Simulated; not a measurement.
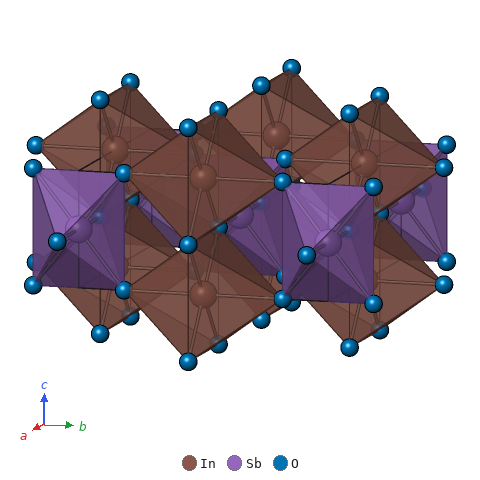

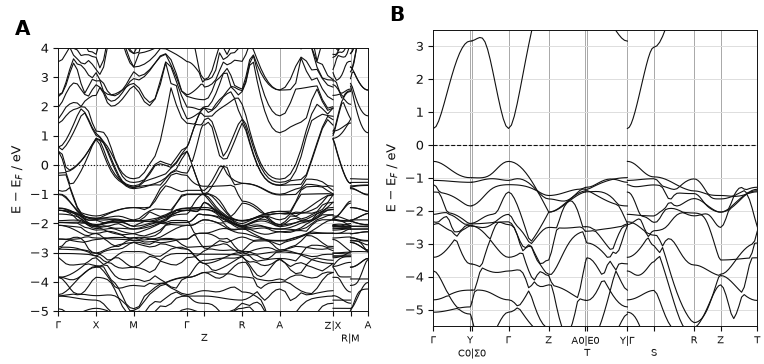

The first picture shows a structure, the second two computed band structures of different materials (energies from the Fermi level, put mid-gap where there is a gap). The structure was calculated with DFT r2SCAN, scalar-relativistic, plane waves, PAW, no spin polarisation.

Question: Which plot belongs to the structure shown?

Answer: B. The structure is InSbO4, space group Cmmm (No. 65), 6 atoms in the cell, and the calculation gives a gap of 1.0 eV. The other plot: A is Al6Ni5Pt, space group P4/mmm, 12 atoms in the cell (PBE, no spin polarisation, metal).

Of two timed runs behind this, the shorter took 34 s of wall time and the longer 2.1 min, on 4 threads of AMD EPYC (Zen 3) or Intel Xeon 6975P-C (Granite Rapids). Shared hosts; development build.
